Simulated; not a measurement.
## P: a changed input and its effect

System: P (Pm-3m, 1 atom in the cell).
Method of the first run: DFT PBEsol, scalar-relativistic, plane waves, PAW, no spin polarisation.

The structure was made by a generator, so it may or may not be a known phase. Text and figures count atoms from 1; the logs count them from 0 in places.

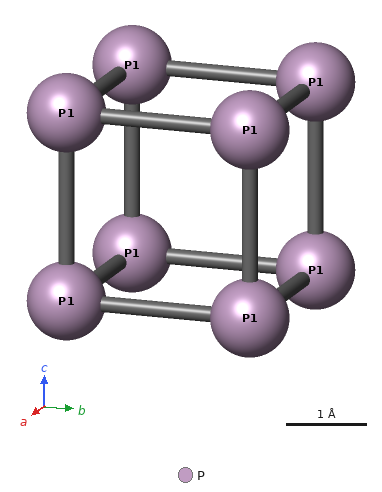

Fig. 1: The structure as given in the input (ball-and-stick view of the cell of the calculation, seen slightly off an axis; atoms are numbered from 1 in the order of the input). An atom can appear more than once, as a periodic image. Near neighbours in the periodic cell (some may lie outside the picture): P has 6 P at 2.44 Å.

## The input, the first run
```yaml
crystal:
  lattice:
    - [2.4448010539, 0.0, 0.0]
    - [0.0, 2.4448010539, 0.0]
    - [0.0, 0.0, 2.4448010539]
  atoms:
    - { symbol: P, position: [0.0, 0.0, 0.0] }
basis:
  ecutwfc: 420
kpoints:
  mp_grid: { grid: [22, 22, 22] }
  band_path:
    path:
      - [[0.0, 0.0, 0.0], [0.0, 0.5, 0.0], [0.5, 0.5, 0.0], [0.0, 0.0, 0.0], [0.5, 0.5, 0.5], [0.0, 0.5, 0.0]]
      - [[0.5, 0.5, 0.5], [0.5, 0.5, 0.0]]
    npoints: 14
hamiltonian:
  xc: pbesol
scf:
  occupations: { method: gaussian, width: 0.1 }
  n_extra_bands: 6
output:
  forces: true
  stress: true
  eigenvalues: true
  populations: true
  dos: { projected: true, de: 0.02, nscf_kmesh: { grid: [27, 27, 27] } }
  bader: true
```

Launched with:
```bash
dft run input.yaml --threads 1 --pin off --max-ram 2560MiB --backend cpu --events-out ev --progress --plain --runs-dir out
```

Hardware: 1 thread of Intel Xeon @ 2.50GHz (Skylake/Cascade Lake), 189 GiB of memory available, shared host.

## Output, shortened to warnings, some set-up lines, iterations and results (the first run)
```
Basis set: ecut = 420 eV, 257 PW (Γ), exchange–correlation on 36×36×36 points (8 copies of the dense FFT grid, shifted against one another)
Symmetry: 48 space group operations
k-points: 364 of 10648
Initial density: superposition of atomic densities (neutral atoms: chi_scale 0, normalization atom), corrected by the library's trained network
[...]
SCF iter   1: F=—  HF=-740.058045 eV  |F-HF|=—  |Δ(HF+E_count)|=         —  Δρ=1.12e-3  dr2=8.11e-5  ethr=1.77e-3  ⟨swp⟩=6.3  Hψ=27391  notcnv=0  defer=111
SCF iter   2: F=—  HF=-740.058057 eV  |F-HF|=—  |Δ(HF+E_count)|=   1.25e-5  Δρ=6.47e-4  dr2=3.69e-5  ethr=1.62e-6  ⟨swp⟩=2.2  Hψ=7028  notcnv=0  defer=136
SCF iter   3: F=—  HF=-740.058074 eV  |F-HF|=—  |Δ(HF+E_count)|=   1.68e-5  Δρ=3.27e-4  dr2=1.82e-5  ethr=7.38e-7  ⟨swp⟩=2.0  Hψ=3549  notcnv=0  defer=136
SCF iter   4: F=—  HF=-740.058067 eV  |F-HF|=—  |Δ(HF+E_count)|=   6.96e-6  Δρ=1.28e-4  dr2=2.82e-6  ethr=3.64e-7  ⟨swp⟩=1.9  Hψ=3409  notcnv=0  defer=136
SCF iter   5: F=-740.058066 eV  HF=-740.058066 eV  |F-HF|=5.29e-10  |Δ(HF+E_count)|=   1.39e-6  Δρ=2.84e-6  dr2=9.57e-10  ethr=5.65e-8  ⟨swp⟩=2.2  Hψ=3544  notcnv=0  defer=136
SCF iter   6: F=-740.058066 eV  HF=-740.058066 eV  |F-HF|=4.04e-10  |Δ(HF+E_count)|=  1.10e-10  Δρ=1.95e-6  dr2=7.12e-10  ethr=1.91e-11  ⟨swp⟩=5.4  Hψ=17148  notcnv=0
SCF 1 converged in 6 iterations: F = -740.058066 eV  dr2 = 7.12e-10
NSCF: frozen V_eff on 86 k-points
NSCF: frozen V_eff on 560 k-points
SCF converged after 6 iterations
Free energy (F): -740.058066 eV
Harris-Foulkes:  -740.058066 eV  (|F-HF|=4.04e-10)
Internal energy: -740.056898 eV  (E = F + TS)
E sigma→0 (E₀):  -740.057482 eV
Entropy (-TS):   -0.001167 eV (-1.167 meV/atom)
Fermi energy:    10.865071 eV
--- Per-component energies (eV) ---
  E_band       = 20.872808
  E_kinetic    = 71.302232
  E_local      = -25.840912  (includes V_loc(G=0)·N_el)
  E_nonlocal   = 33.412251
  E_hartree    = 5.610151
  E_xc         = -61.720192
  E_vxc        = -61.690359  (∫ρ·V_xc dr)
  E_paw        = -553.973878  (= ΣΔE_a)
  E_vpaw       = -7.530823  (= ΣTr[D̂ρ^β])
  E_aug_tail   = 0.000003  (compensation charges beyond the density's cutoff)
  E_ewald      = -208.892651
  E_core_change = 0.046096  (= ΣΔE_core)
  E_smearing   = -0.001167  (= −TS)
  E_closure    = 0.000000  (closes the sum)
  Σ components = -740.058066   (vs F -740.058066, Δ=0.00e0)
--- Forces (eV/Å), atoms counted from 1 ---
  atom   1  P      0.00000000     0.00000000    -0.00000000
  max |Σ_I F_I| component: 8.73e-33 eV/Å
--- Stress (GPa, compression-positive) ---
       -3.621102       0.000000       0.000000
        0.000000      -3.621102       0.000000
        0.000000       0.000000      -3.621102
  P = ⅓ Tr σ = -3.6211 GPa (-36.211 kbar)
--- Löwdin populations: 1 site ---
  site symbol       q [e]
     0      P      4.9172
  spilling = 0.016553 (of n_electrons = 5.000000)
--- Bader charges: 1 site ---
  site symbol  charge [e]  shift [e]
     0      P      0.0000     0.0000
  estimated error of the sums over rays = 6.3e-7 e
```

The input of the second run differs as follows (lines with − go, lines with + come):
```diff
-  xc: pbesol
+  xc: pbe
+  write_density: true
+  write_potential: true
+  elf: true
+  volumetric_format: npy
```

What does this change do to the results?

The total energies belong to different methods, so their difference says nothing on which is more stable or more accurate. The pressure goes from −3.62 to −0.05 GPa. The functional changes from PBEsol to PBE. Along LDA, PBEsol, PBE and RPBE the binding weakens and the preferred volume grows, so the same cell is under more pressure with the later ones. The number of SCF iterations is the same.

## Output, shortened to warnings, some set-up lines, iterations and results (the second run)
```
Basis set: ecut = 420 eV, 257 PW (Γ), exchange–correlation on 36×36×36 points (8 copies of the dense FFT grid, shifted against one another)
Symmetry: 48 space group operations
k-points: 364 of 10648
Initial density: superposition of atomic densities (neutral atoms: chi_scale 0, normalization atom), corrected by the library's trained network
[...]
SCF iter   1: F=—  HF=-755.585256 eV  |F-HF|=—  |Δ(HF+E_count)|=         —  Δρ=2.08e-3  dr2=4.36e-4  ethr=1.77e-3  ⟨swp⟩=6.3  Hψ=27422  notcnv=0  defer=109
SCF iter   2: F=—  HF=-755.585301 eV  |F-HF|=—  |Δ(HF+E_count)|=   4.56e-5  Δρ=9.67e-4  dr2=6.72e-5  ethr=8.72e-6  ⟨swp⟩=1.8  Hψ=6601  notcnv=0  defer=138
SCF iter   3: F=—  HF=-755.585323 eV  |F-HF|=—  |Δ(HF+E_count)|=   2.21e-5  Δρ=1.78e-4  dr2=2.84e-6  ethr=1.34e-6  ⟨swp⟩=1.1  Hψ=2660  notcnv=0  defer=138
SCF iter   4: F=-755.585324 eV  HF=-755.585324 eV  |F-HF|=1.74e-8  |Δ(HF+E_count)|=   8.20e-7  Δρ=1.79e-5  dr2=4.98e-8  ethr=5.69e-8  ⟨swp⟩=1.3  Hψ=2770  notcnv=0  defer=138
SCF iter   5: F=-755.585324 eV  HF=-755.585324 eV  |F-HF|=4.26e-11  |Δ(HF+E_count)|=   1.35e-8  Δρ=1.94e-6  dr2=4.80e-10  ethr=9.95e-10  ⟨swp⟩=2.2  Hψ=3537  notcnv=0  …
SCF iter   6: F=-755.585324 eV  HF=-755.585324 eV  |F-HF|=1.63e-11  |Δ(HF+E_count)|=  3.18e-11  Δρ=3.99e-7  dr2=2.75e-11  ethr=9.61e-12  ⟨swp⟩=8.2  Hψ=20085  notcnv=0
SCF 1 converged in 6 iterations: F = -755.585324 eV  dr2 = 2.75e-11
NSCF: frozen V_eff on 86 k-points
NSCF: frozen V_eff on 560 k-points
SCF converged after 6 iterations
Free energy (F): -755.585324 eV
Harris-Foulkes:  -755.585324 eV  (|F-HF|=1.63e-11)
Internal energy: -755.584139 eV  (E = F + TS)
E sigma→0 (E₀):  -755.584732 eV
Entropy (-TS):   -0.001185 eV (-1.185 meV/atom)
Fermi energy:    10.925732 eV
--- Per-component energies (eV) ---
  E_band       = 21.203908
  E_kinetic    = 71.392790
  E_local      = -25.744798  (includes V_loc(G=0)·N_el)
  E_nonlocal   = 33.249008
  E_hartree    = 5.703876
  E_xc         = -62.099035
  E_vxc        = -61.681628  (∫ρ·V_xc dr)
  E_paw        = -569.193332  (= ΣΔE_a)
  E_vpaw       = -7.419241  (= ΣTr[D̂ρ^β])
  E_aug_tail   = 0.000003  (compensation charges beyond the density's cutoff)
  E_ewald      = -208.892651
  E_smearing   = -0.001185  (= −TS)
  E_closure    = 0.000000  (closes the sum)
  Σ components = -755.585324   (vs F -755.585324, Δ=0.00e0)
--- Forces (eV/Å), atoms counted from 1 ---
  atom   1  P      0.00000000     0.00000000     0.00000000
  max |Σ_I F_I| component: 1.03e-32 eV/Å
--- Stress (GPa, compression-positive) ---
       -0.046270      -0.000000       0.000000
        0.000000      -0.046270       0.000000
        0.000000       0.000000      -0.046270
  P = ⅓ Tr σ = -0.0463 GPa (-0.463 kbar)
--- Löwdin populations: 1 site ---
  site symbol       q [e]
     0      P      4.9182
  spilling = 0.016365 (of n_electrons = 5.000000)
--- Bader charges: 1 site ---
  site symbol  charge [e]  shift [e]
     0      P      0.0000     0.0000
  estimated error of the sums over rays = 6.4e-7 e
```

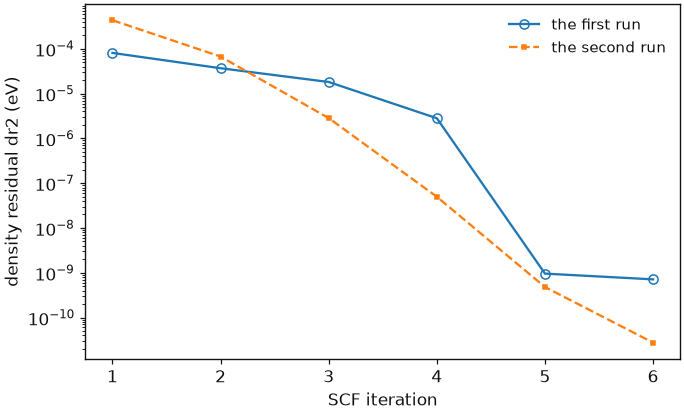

Fig. 2: Convergence of the two runs: density residual dr2 against the SCF iteration. The first run takes 6 iterations in all, and the second run takes 6.

## The two runs side by side

| quantity | the first run | the second run |
| --- | --- | --- |
| outcome | converged | converged |
| free energy per atom (eV) | −740.0581 | −755.5853 |
| energy per atom, smearing taken to zero (eV) | −740.0575 | −755.5847 |
| gap on the mesh (eV) | 0.00 | 0.00 |
| pressure (GPa) | −3.62 | −0.05 |
| largest force (eV/Å) | 0.000 | 0.000 |
| SCF iterations | 6 | 6 |
| irreducible k-points | 364 | 364 |
| plane waves at Γ | 257 | 257 |
| wall time (shared host) | 20 s | 22 s |
